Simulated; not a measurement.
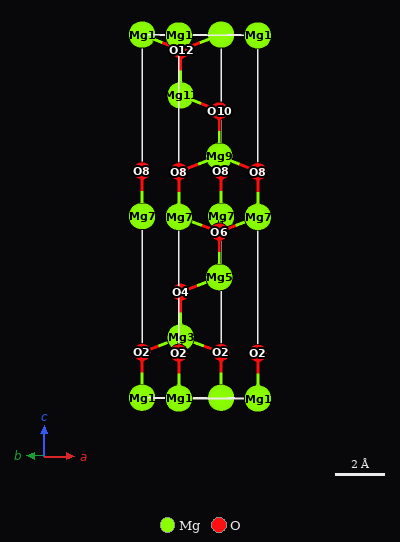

**Figure 1.** The input geometry (ball-and-stick view of the cell of the calculation, seen at an oblique angle; atoms are numbered from 1 in the order of the input).

## MgO: geometry relaxation (part 1 of 2)

The run: geometry relaxation of MgO (P6₃mc, 12 atoms in the cell). Method and program: DFT r2SCAN, scalar-relativistic, plane waves, PAW, no spin polarisation.

The structure was built on a prototype by a generator; it need not be a known phase. It belongs to a series of runs on one base structure; here: stacking ABCACB. Figures and captions count atoms from 1; the log counts them from 0 in places.

**The program's output**
```
Engine: dft, aarch64-unknown-linux-gnu
Pseudopotentials: kind: paw
Pseudopotential: Mg, paw, valence charge 10, recommended cutoff 500 eV (meta_gga), Mg.paw
Pseudopotential: O, paw, valence charge 6, recommended cutoff 500 eV (meta_gga), O.paw
Functional definition: r2SCAN
  parameter k0 = 0.174
  parameter k1 = 0.065
  parameter a1 = 4.9479
  exchange = r2scan_x(k0 = k0, k1 = k1, a1 = a1)
  correlation = r2scan_c
Crystal: 12 atoms, lattice volume = 141.432 Å³
Basis set: ecut = 500 eV, 3493 PW (Γ), exchange–correlation on 96×96×480 points (64 copies of the dense FFT grid, shifted against one another)
Bands: 60, of which v1, the nominal top of the filled ones, is band 48 counted from 1 (47 counted from 0)
Symmetry: 12 space group operations
Space group: P63mc (ITA 186), of the structure as read, at distance tolerance 5.2e-5 Å
k-points: 24 of 162
Non-local potential: Mg, projectors of the file, l = 0: 3, l = 1: 2, l = 2: 1
Non-local potential: O, projectors of the file, l = 0: 2, l = 1: 2, l = 2: 1
PAW form: soft (Blöchl's): semilocal exchange-correlation on the pseudo side does not see the compensation charge
PAW frozen core: Mg, regenerated for the run's functional (the file was generated under x = pbe(κ = 0.804, μ = 0.2195149727645171), c = pbe(β = 0.06672455060314922))
PAW frozen core: O, regenerated for the run's functional (the file was generated under x = pbe(κ = 0.804, μ = 0.2195149727645171), c = pbe(β = 0.06672455060314922))
PAW one-centre angular grid: Mg, 302 points (default); XC on 224 Gauss nodes
PAW one-centre angular grid: O, 302 points (default); XC on 160 Gauss nodes
Initial density: superposition of atomic densities (neutral atoms: chi_scale 0, normalization atom), corrected by the library's trained network
Initial wavefunctions: pseudopotential atomic-orbital guess
Functional: x = r2scan, c = r2scan; τ floored in thin density (d = 2e-4 eV/Å³)
SCF iter   1: F=—  HF=-14987.731078 eV  |F-HF|=—  |Δ(HF+E_count)|=         —  Δρ=8.43e-3  dr2=5.52e-2  dr2_τ=4.10e-1  ethr=1.77e-3  ⟨swp⟩=6.8  Hψ=5758  notcnv=0  defer=16
preconditioner: auto → Resta (q_TF=auto, 2.558 Å⁻¹)  ε∞=3.0  [insulator: Δε(μ)=4.317 eV  Ē_g=15.362 eV  σ=0.020 eV  W_gap=1.00  n_scr=54 (ndim 8)  ℏωp=21.6 eV  f_vac=0.015  D(μ)=0.00/eV (n_scr^D=0)  ε∞_Penn≈3.0]
SCF iter   2: F=—  HF=-14988.028157 eV  |F-HF|=—  |Δ(HF+E_count)|=   2.97e-1  Δρ=4.29e-3  dr2=1.42e-2  dr2_τ=1.06e-3  ethr=5.75e-5  ⟨swp⟩=3.0  Hψ=3106  notcnv=0  defer=139
SCF iter   3: F=—  HF=-14988.027715 eV  |F-HF|=—  |Δ(HF+E_count)|=   4.43e-4  Δρ=1.06e-3  dr2=9.04e-4  dr2_τ=6.59e-5  ethr=1.48e-5  ⟨swp⟩=3.0  Hψ=2602  notcnv=0  defer=139
SCF iter   4: F=—  HF=-14988.027792 eV  |F-HF|=—  |Δ(HF+E_count)|=   7.75e-5  Δρ=1.72e-4  dr2=5.12e-5  dr2_τ=3.53e-6  ethr=9.42e-7  ⟨swp⟩=3.0  Hψ=1968  notcnv=0  defer=139
SCF iter   5: F=—  HF=-14988.027843 eV  |F-HF|=—  |Δ(HF+E_count)|=   5.12e-5  Δρ=1.03e-4  dr2=1.06e-5  dr2_τ=1.69e-6  ethr=5.34e-8  ⟨swp⟩=2.0  Hψ=1871  notcnv=0  defer=139
SCF iter   6: F=—  HF=-14988.027844 eV  |F-HF|=—  |Δ(HF+E_count)|=   2.17e-7  Δρ=1.70e-5  dr2=2.90e-7  dr2_τ=3.49e-8  ethr=1.11e-8  ⟨swp⟩=2.0  Hψ=1795  notcnv=0  defer=139
SCF iter   7: F=-14988.027844 eV  HF=-14988.027844 eV  |F-HF|=3.73e-8  |Δ(HF+E_count)|=   1.33e-7  Δρ=8.53e-6  dr2=7.39e-8  dr2_τ=1.14e-8  ethr=1.04e-10  ⟨swp⟩=11.2  Hψ=6369  notcnv=0
SCF 1 converged in 7 iterations: F = -14988.027844 eV  dr2 = 7.39e-8
  greatest PAW one-centre occupation: 1.000 electrons in one spin orbital (limit 2), on the Mg atom at site 10 (counted from 0), in its partial waves of l = 0
relax step   1: F+E_penalty+E_count = -14988.02784366 eV  Δ(F+E_penalty+E_count) = +0.000e0 eV  max|allowed force component| = 1.022e0 eV/Å  Δτ_max = 0.0000 Å  P = +1.674 GPa  Ω = 141.432 Å³  (7 SCF iters, dr2 threshold 1.00e-7 eV, accepted)
Crystal: 12 atoms, lattice volume = 141.888 Å³
Basis set: ecut = 500 eV, 3543 PW (Γ), exchange–correlation on 96×96×480 points (64 copies of the dense FFT grid, shifted against one another)
Initial density: handed on by an earlier stage of this run
Initial wavefunctions: those handed on with the density
iter 1 solved again at ethr=8.01e-6 eV; its pass at ethr=3.10e-3 eV (dr2=7.69e-3 eV) is discarded
SCF iter   1: F=—  HF=-14988.198203 eV  |F-HF|=—  |Δ(HF+E_count)|=         —  Δρ=3.45e-3  dr2=7.99e-3  dr2_τ=3.82e-2  ethr=8.01e-6  ⟨swp⟩=3.1  Hψ=7076  notcnv=0
preconditioner: auto → Resta (q_TF=auto, 2.556 Å⁻¹)  ε∞=3.0  [insulator: Δε(μ)=4.323 eV  Ē_g=15.181 eV  σ=0.020 eV  W_gap=1.00  n_scr=54 (ndim 8)  ℏωp=21.6 eV  f_vac=0.027  D(μ)=0.00/eV (n_scr^D=0)  ε∞_Penn≈3.0]
SCF iter   2: F=—  HF=-14988.212625 eV  |F-HF|=—  |Δ(HF+E_count)|=   1.44e-2  Δρ=1.84e-3  dr2=2.22e-3  dr2_τ=1.50e-4  ethr=8.01e-6  ⟨swp⟩=2.0  Hψ=2304  notcnv=0
SCF iter   3: F=—  HF=-14988.213265 eV  |F-HF|=—  |Δ(HF+E_count)|=   6.40e-4  Δρ=3.56e-4  dr2=1.15e-4  dr2_τ=2.05e-5  ethr=2.31e-6  ⟨swp⟩=2.0  Hψ=2782  notcnv=0
SCF iter   4: F=—  HF=-14988.213409 eV  |F-HF|=—  |Δ(HF+E_count)|=   1.44e-4  Δρ=1.69e-4  dr2=2.12e-5  dr2_τ=2.42e-6  ethr=1.20e-7  ⟨swp⟩=2.0  Hψ=2016  notcnv=0
SCF iter   5: F=—  HF=-14988.213426 eV  |F-HF|=—  |Δ(HF+E_count)|=   1.73e-5  Δρ=7.09e-5  dr2=5.20e-6  dr2_τ=6.12e-7  ethr=2.21e-8  ⟨swp⟩=2.0  Hψ=2016  notcnv=0
SCF iter   6: F=-14988.213427 eV  HF=-14988.213427 eV  |F-HF|=8.58e-8  |Δ(HF+E_count)|=   9.62e-7  Δρ=1.52e-5  dr2=2.78e-7  dr2_τ=1.60e-8  ethr=1.25e-9  ⟨swp⟩=4.2  Hψ=5245  notcnv=0
SCF 2 converged in 6 iterations: F = -14988.213427 eV  dr2 = 2.78e-7
  greatest PAW one-centre occupation: 1.000 electrons in one spin orbital (limit 2), on the Mg atom at site 6 (counted from 0), in its partial waves of l = 0
relax step   2: F+E_penalty+E_count = -14988.21342692 eV  Δ(F+E_penalty+E_count) = -1.856e-1 eV  max|allowed force component| = 6.005e-1 eV/Å  Δτ_max = 0.0132 Å  P = +0.901 GPa  Ω = 141.888 Å³  energy of the carried Pulay correction = -2.068e-4 eV  (6 SCF iters, dr2 threshold 1.20e-6 eV, accepted)
Crystal: 12 atoms, lattice volume = 142.656 Å³
Basis set: ecut = 500 eV, 3591 PW (Γ), exchange–correlation on 96×96×480 points (64 copies of the dense FFT grid, shifted against one another)
iter 1 solved again at ethr=1.67e-5 eV; its pass at ethr=3.10e-3 eV (dr2=1.60e-2 eV) is discarded
SCF iter   1: F=—  HF=-14988.309344 eV  |F-HF|=—  |Δ(HF+E_count)|=         —  Δρ=3.63e-3  dr2=1.64e-2  dr2_τ=9.74e-2  ethr=1.67e-5  ⟨swp⟩=2.7  Hψ=6759  notcnv=0
preconditioner: auto → Resta (q_TF=auto, 2.554 Å⁻¹)  ε∞=3.0  [insulator: Δε(μ)=4.280 eV  Ē_g=15.143 eV  σ=0.020 eV  W_gap=1.00  n_scr=54 (ndim 8)  ℏωp=21.5 eV  f_vac=0.027  D(μ)=0.00/eV (n_scr^D=0)  ε∞_Penn≈3.0]
SCF iter   2: F=—  HF=-14988.323109 eV  |F-HF|=—  |Δ(HF+E_count)|=   1.38e-2  Δρ=2.05e-3  dr2=5.14e-3  dr2_τ=1.30e-4  ethr=1.67e-5  ⟨swp⟩=2.0  Hψ=2304  notcnv=0
SCF iter   3: F=—  HF=-14988.322304 eV  |F-HF|=—  |Δ(HF+E_count)|=   8.05e-4  Δρ=5.50e-4  dr2=2.19e-4  dr2_τ=4.63e-5  ethr=5.36e-6  ⟨swp⟩=2.0  Hψ=2709  notcnv=0
SCF iter   4: F=—  HF=-14988.322375 eV  |F-HF|=—  |Δ(HF+E_count)|=   7.11e-5  Δρ=2.69e-4  dr2=4.18e-5  dr2_τ=3.21e-6  ethr=2.28e-7  ⟨swp⟩=2.0  Hψ=1930  notcnv=0
SCF iter   5: F=—  HF=-14988.322399 eV  |F-HF|=—  |Δ(HF+E_count)|=   2.38e-5  Δρ=8.33e-5  dr2=7.34e-6  dr2_τ=9.02e-7  ethr=4.35e-8  ⟨swp⟩=2.0  Hψ=1880  notcnv=0
SCF iter   6: F=-14988.322400 eV  HF=-14988.322400 eV  |F-HF|=7.40e-8  |Δ(HF+E_count)|=   8.98e-7  Δρ=1.07e-5  dr2=9.65e-8  dr2_τ=8.78e-9  ethr=1.25e-9  ⟨swp⟩=4.1  Hψ=5699  notcnv=0
SCF 3 converged in 6 iterations: F = -14988.322400 eV  dr2 = 9.65e-8
relax step   3: F+E_penalty+E_count = -14988.32240007 eV  Δ(F+E_penalty+E_count) = -1.090e-1 eV  max|allowed force component| = 5.353e-2 eV/Å  Δτ_max = 0.0182 Å  P = -0.153 GPa  Ω = 142.656 Å³  energy of the carried Pulay correction = -5.531e-4 eV  (6 SCF iters, dr2 threshold 1.20e-6 eV, accepted)
Crystal: 12 atoms, lattice volume = 142.425 Å³
iter 1 solved again at ethr=1.51e-7 eV; its pass at ethr=3.10e-3 eV (dr2=1.45e-4 eV) is discarded
SCF iter   1: F=—  HF=-14988.322971 eV  |F-HF|=—  |Δ(HF+E_count)|=         —  Δρ=3.65e-4  dr2=1.50e-4  dr2_τ=1.07e-3  ethr=1.51e-7  ⟨swp⟩=3.0  Hψ=5599  notcnv=0
preconditioner: auto → Resta (q_TF=auto, 2.555 Å⁻¹)  ε∞=3.0  [insulator: Δε(μ)=4.321 eV  Ē_g=15.175 eV  σ=0.020 eV  W_gap=1.00  n_scr=54 (ndim 8)  ℏωp=21.6 eV  f_vac=0.025  D(μ)=0.00/eV (n_scr^D=0)  ε∞_Penn≈3.0]
SCF iter   2: F=—  HF=-14988.323035 eV  |F-HF|=—  |Δ(HF+E_count)|=   6.37e-5  Δρ=1.90e-4  dr2=4.07e-5  dr2_τ=2.36e-6  ethr=1.51e-7  ⟨swp⟩=2.0  Hψ=2016  notcnv=0
SCF iter   3: F=—  HF=-14988.323034 eV  |F-HF|=—  |Δ(HF+E_count)|=   8.41e-7  Δρ=6.10e-5  dr2=4.39e-6  dr2_τ=8.47e-7  ethr=4.24e-8  ⟨swp⟩=2.0  Hψ=2496  notcnv=0
SCF iter   4: F=—  HF=-14988.323034 eV  |F-HF|=—  |Δ(HF+E_count)|=   5.35e-8  Δρ=2.06e-5  dr2=3.20e-7  dr2_τ=2.92e-8  ethr=4.57e-9  ⟨swp⟩=2.0  Hψ=1964  notcnv=0
SCF iter   5: F=-14988.323034 eV  HF=-14988.323034 eV  |F-HF|=2.01e-8  |Δ(HF+E_count)|=   1.40e-7  Δρ=6.43e-6  dr2=5.44e-8  dr2_τ=6.82e-9  ethr=2.88e-10  ⟨swp⟩=6.0  Hψ=5299  notcnv=0
SCF 4 converged in 5 iterations: F = -14988.323034 eV  dr2 = 5.44e-8
relax step   4: F+E_penalty+E_count = -14988.32303407 eV  Δ(F+E_penalty+E_count) = -6.340e-4 eV  max|allowed force component| = 1.493e-2 eV/Å  Δτ_max = 0.0027 Å  P = +0.047 GPa  Ω = 142.425 Å³  energy of the carried Pulay correction = -4.489e-4 eV  (5 SCF iters, dr2 threshold 2.77e-7 eV, accepted)
Crystal: 12 atoms, lattice volume = 142.479 Å³
iter 1 solved again at ethr=7.90e-9 eV; its pass at ethr=3.10e-3 eV (dr2=7.59e-6 eV) is discarded
SCF iter   1: F=—  HF=-14988.323041 eV  |F-HF|=—  |Δ(HF+E_count)|=         —  Δρ=9.32e-5  dr2=7.11e-6  dr2_τ=6.00e-5  ethr=7.90e-9  ⟨swp⟩=2.9  Hψ=5623  notcnv=0
preconditioner: auto → Resta (q_TF=auto, 2.555 Å⁻¹)  ε∞=3.0  [insulator: Δε(μ)=4.317 eV  Ē_g=15.169 eV  σ=0.020 eV  W_gap=1.00  n_scr=54 (ndim 8)  ℏωp=21.6 eV  f_vac=0.025  D(μ)=0.00/eV (n_scr^D=0)  ε∞_Penn≈3.0]
SCF iter   2: F=—  HF=-14988.323044 eV  |F-HF|=—  |Δ(HF+E_count)|=   2.96e-6  Δρ=4.65e-5  dr2=1.65e-6  dr2_τ=1.77e-7  ethr=7.41e-9  ⟨swp⟩=2.0  Hψ=2016  notcnv=0
SCF iter   3: F=—  HF=-14988.323045 eV  |F-HF|=—  |Δ(HF+E_count)|=   4.59e-7  Δρ=1.21e-5  dr2=1.78e-7  dr2_τ=2.68e-8  ethr=1.72e-9  ⟨swp⟩=2.1  Hψ=2308  notcnv=0
SCF iter   4: F=—  HF=-14988.323045 eV  |F-HF|=—  |Δ(HF+E_count)|=   4.06e-8  Δρ=3.65e-6  dr2=1.59e-8  dr2_τ=1.62e-9  ethr=1.85e-10  ⟨swp⟩=2.0  Hψ=2496  notcnv=0
SCF iter   5: F=-14988.323045 eV  HF=-14988.323045 eV  |F-HF|=1.16e-9  |Δ(HF+E_count)|=   1.20e-9  Δρ=1.36e-6  dr2=2.87e-9  dr2_τ=3.12e-10  ethr=1.45e-11  ⟨swp⟩=4.7  Hψ=4675  notcnv=0
SCF 5 converged in 5 iterations: F = -14988.323045 eV  dr2 = 2.87e-9
relax step   5: F+E_penalty+E_count = -14988.32304477 eV  Δ(F+E_penalty+E_count) = -1.070e-5 eV  max|allowed force component| = 3.245e-4 eV/Å  Δτ_max = 0.0007 Å  P = +0.000 GPa  Ω = 142.479 Å³  energy of the carried Pulay correction = -4.732e-4 eV  (5 SCF iters, dr2 threshold 1.39e-8 eV, accepted)
Initial wavefunctions: pseudopotential atomic-orbital guess (no wavefunctions were taken with the density)
iter 1 solved again at ethr=5.89e-9 eV; its pass at ethr=3.10e-3 eV (dr2=5.66e-6 eV) is discarded
SCF iter   1: F=—  HF=-14988.322907 eV  |F-HF|=—  |Δ(HF+E_count)|=         —  Δρ=1.94e-4  dr2=1.87e-6  dr2_τ=5.53e-6  ethr=5.89e-9  ⟨swp⟩=5.2  Hψ=10302  notcnv=0
preconditioner: auto → Resta (q_TF=auto, 2.555 Å⁻¹)  ε∞=3.0  [insulator: Δε(μ)=4.318 eV  Ē_g=15.170 eV  σ=0.020 eV  W_gap=1.00  n_scr=54 (ndim 8)  ℏωp=21.6 eV  f_vac=0.025  D(μ)=0.00/eV (n_scr^D=0)  ε∞_Penn≈3.0]
SCF iter   2: F=—  HF=-14988.323144 eV  |F-HF|=—  |Δ(HF+E_count)|=   2.37e-4  Δρ=9.78e-5  dr2=4.66e-7  dr2_τ=6.54e-6  ethr=1.95e-9  ⟨swp⟩=2.0  Hψ=2016  notcnv=0
SCF iter   3: F=—  HF=-14988.323199 eV  |F-HF|=—  |Δ(HF+E_count)|=   5.52e-5  Δρ=5.57e-6  dr2=2.17e-8  dr2_τ=9.57e-9  ethr=4.85e-10  ⟨swp⟩=2.0  Hψ=2016  notcnv=0
SCF iter   4: F=—  HF=-14988.323199 eV  |F-HF|=—  |Δ(HF+E_count)|=   6.42e-8  Δρ=1.61e-6  dr2=1.72e-9  dr2_τ=4.17e-10  ethr=2.26e-11  ⟨swp⟩=2.0  Hψ=2016  notcnv=0
SCF iter   5: F=-14988.323199 eV  HF=-14988.323199 eV  |F-HF|=1.84e-10  |Δ(HF+E_count)|=   7.93e-9  Δρ=3.21e-7  dr2=8.83e-11  dr2_τ=2.53e-11  ethr=1.00e-12  ⟨swp⟩=3.8  Hψ=6179  notcnv=0
SCF 6 converged in 5 iterations: F = -14988.323199 eV  dr2 = 8.83e-11
relax step   6: F+E_penalty+E_count = -14988.32319903 eV  Δ(F+E_penalty+E_count) = -1.543e-4 eV  max|allowed force component| = 6.702e-4 eV/Å  Δτ_max = 0.0000 Å  P = -0.001 GPa  Ω = 142.479 Å³  stress off target by 1.58e-2 GPa  SCF on the basis re-selected at this cell (its energy is not comparable with the rows above)  (5 SCF iters)
```

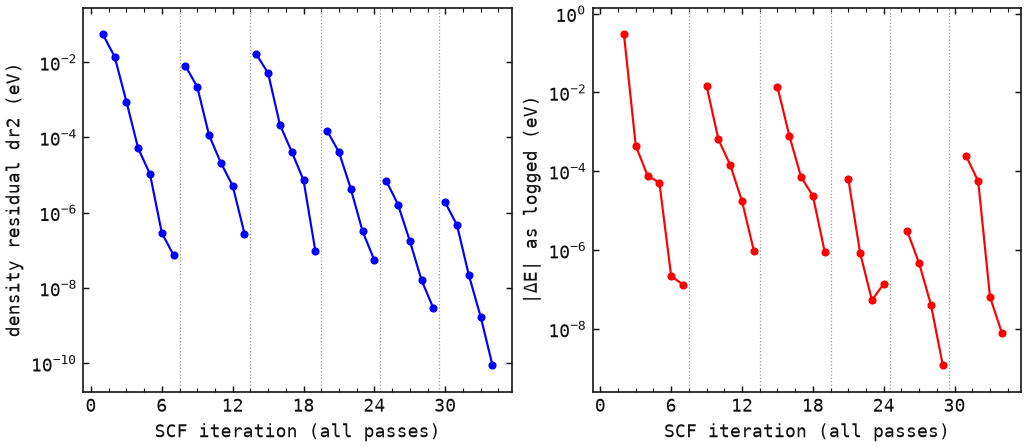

**Figure 2.** Convergence of the self-consistent field: density residual dr2 and size of the energy change against the SCF iteration. The dotted lines part the SCF passes of the relaxation: geometry steps, rejected trials and re-solves on a re-selected basis. The 6 passes take 5 to 7 iterations each, 34 in all.

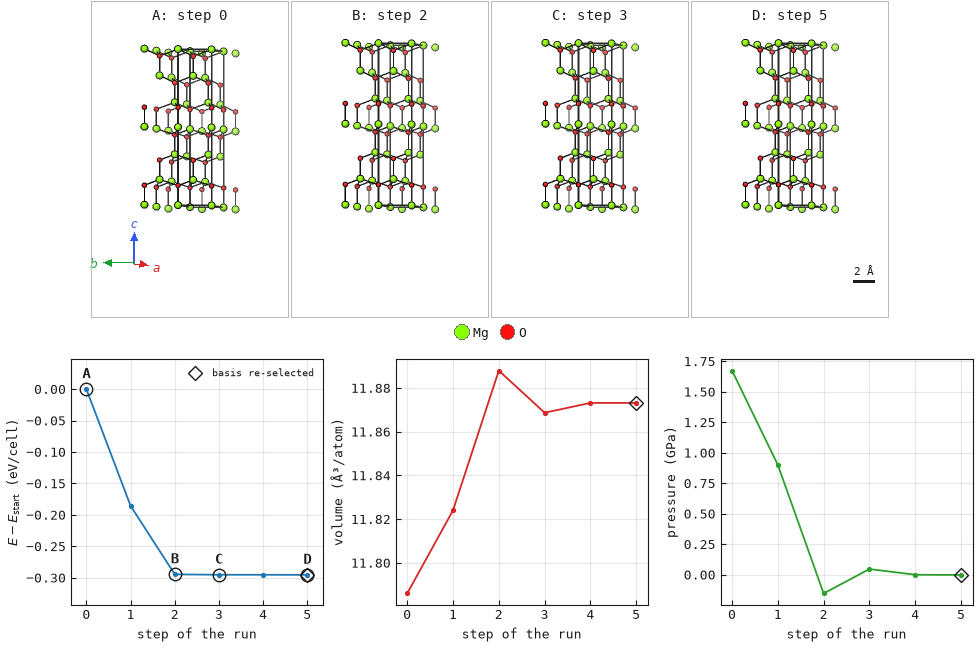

**Figure 3.** Frames of the relaxation (ball-and-stick view of the cell of the calculation, repeated 2 × 2 × 1, seen at an oblique angle) above the curves, on which the letters mark them (the first geometry is step 0 here and step 1 in the log).

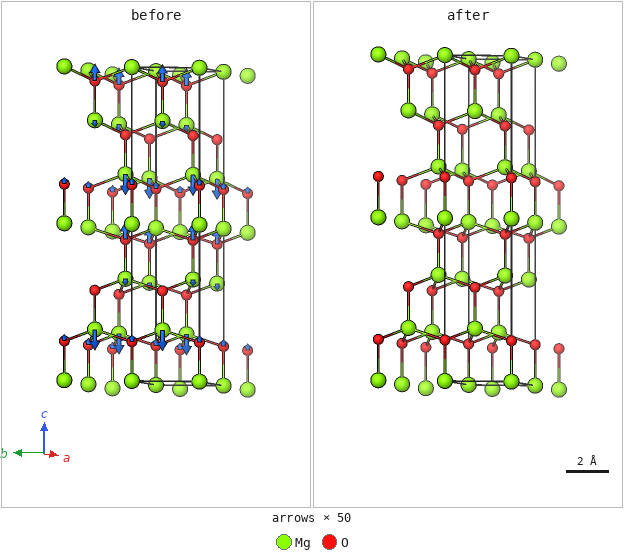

**Figure 4.** Before (left) and after (right) the relaxation, at one scale (ball-and-stick view of the cell of the calculation, repeated 2 × 2 × 1, seen at an oblique angle). The blue arrows give the displacements (without the part carried along by the change of the cell), magnified 50 times. Over 4 geometry steps the energy falls by 0.295 eV per cell of the calculation. The largest force component goes from 1 to 0.00067 eV/Å. The pressure goes from 1.67 to 0.00 GPa. The largest moves relative to the cell, 0.021 Å, are those of Mg3 and Mg9. By element the largest moves are Mg 0.021 Å, O 0.017 Å. The drawn cell changes as follows: a = b 3.289 → 3.239 Å (−1.5 %), c 15.100 → 15.678 Å (+3.8 %); the volume changes by +0.7 %. Distances before and after: Mg11–O12 1.888 → 1.984 Å, Mg1–O2 1.888 → 1.967 Å, O2–Mg3 2.000 → 1.972 Å, Mg1–O12 2.000 → 1.975 Å. The space group stays P6_3mc (No. 186). A last SCF at the same geometry on a re-selected plane-wave basis shifts the energy by −0.2 meV per cell of the calculation. (Atoms are counted from 1 in the order of the input.)

A run of the r2SCAN cell relaxation behind this (12 atoms in its input) took 4 min of wall time on one thread of Arm Neoverse V1, with a peak memory of 0.68 GiB. Command: `dft run input.yaml --threads 1 --pin off --max-ram 2560MiB --backend cpu --events-out ev --progress --plain --runs-dir out`. The host was shared with other jobs. The program was a development build.
